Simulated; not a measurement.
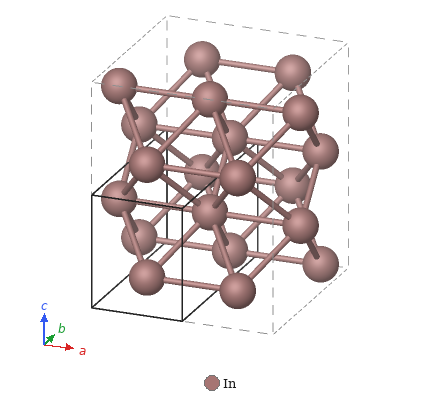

The structure; the drawing may span several cells.

Given this structure, the end point of a relaxation with DFT, LDA (PW92), plane waves (420 eV) with PAW, scalar-relativistic; the starting structure was generated, so it need not be a known form of this composition, written in its standard cell:

```
In
1.0
     3.05134    0.00000    0.00000
     0.00000    8.80003    0.00000
    -0.27941    0.00000    3.75314
In
4
Direct
  0.00000 0.36653 0.75000
  0.50000 0.13347 0.25000
  0.50000 0.86653 0.75000
  0.00000 0.63347 0.25000
```

Q: What does the kinematic electron diffraction pattern along [001] look like at 80 kV (B = 0.5 Å²)?

A: The spots form a centred rectangular net whose two shortest vectors correspond to d = 4.40 Å and 2.88 Å, 70.9° apart. They are 0 2 0 and 1 1 0. The pattern has symmetry 2mm. The lattice centring (C) removes all reflections that break h + k = 2n.

Strongest reflections with d > 1.01 Å, one of each family (|F|² from tabulated Gaussian fits of the electron scattering factors, times a small damping for the curvature of the Ewald sphere):

```json
{"hkl": "0 4 0", "d (Å)": "2.200", "I (strongest = 100)": "100"}
{"hkl": "1 1 0", "d (Å)": "2.876", "I (strongest = 100)": "71"}
{"hkl": "1 3 0", "d (Å)": "2.112", "I (strongest = 100)": "64"}
{"hkl": "2 0 0", "d (Å)": "1.521", "I (strongest = 100)": "50"}
{"hkl": "2 4 0", "d (Å)": "1.251", "I (strongest = 100)": "30"}
{"hkl": "1 7 0", "d (Å)": "1.162", "I (strongest = 100)": "22"}
```

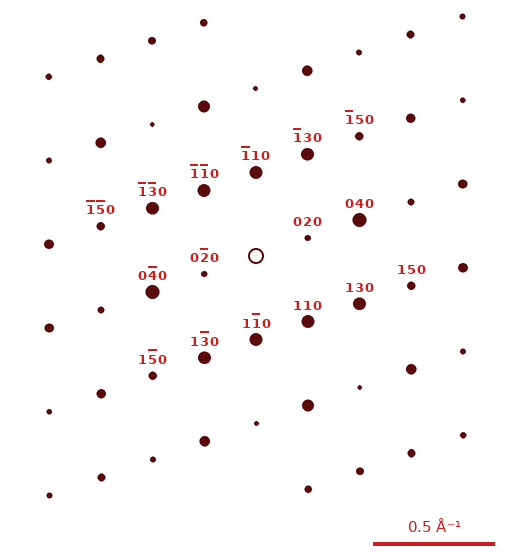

Calculated pattern, seen from the source side with [001] pointing towards the source.

The run behind this (2 atoms in its input) took 1.9 min (wall time) on 2 threads (processor not recorded). The program was a development build.
